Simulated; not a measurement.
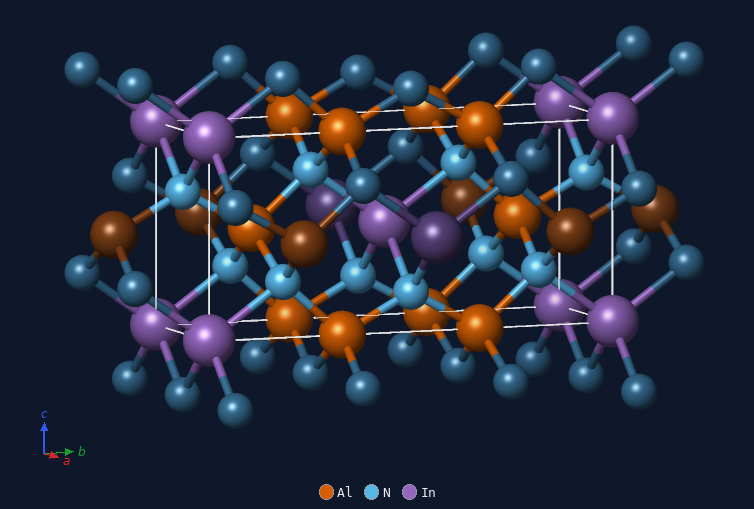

Structure drawing (ball-and-stick), viewed slightly off an axis. Atoms at the boundary of the conventional unit cell (the box) are drawn once for each face, edge or corner they touch. Outside the box, the atoms bonded to those within are drawn, in fainter colours.

Al₂InN₃, space group Imm2 (No. 44), a = 3.21 Å, b = 9.72 Å, c = 4.58 Å, α = 90.00°, β = 90.00°, γ = 90.00°.

Calculation details: unnamed code, DFT, HSE06, plane waves, PAW; a 420 eV plane-wave basis, k-points about 0.40 Å⁻¹ apart, no spin polarisation.

What is the band gap, if any?

A semiconductor at this level, with a gap of 2.92 eV, indirect; the smallest direct gap is 2.99 eV.

Would the cell expand or shrink if it could?

The computed pressure is -1.0 GPa (stretched: it would shrink).

Origin of the cell: a structure type filled with these elements by a generator (whether the compound takes this form wasn't checked). Earlier steps of the study may have refined or changed the cell and positions. The program was used for an electronic-structure calculation on it.

Cost: the HSE06 single point behind this (6 atoms in its input) took 3.6 min on one NVIDIA H100 GPU, with 2 threads of AMD EPYC 7R13 (Zen 3). The host was shared, and the program was a development build.
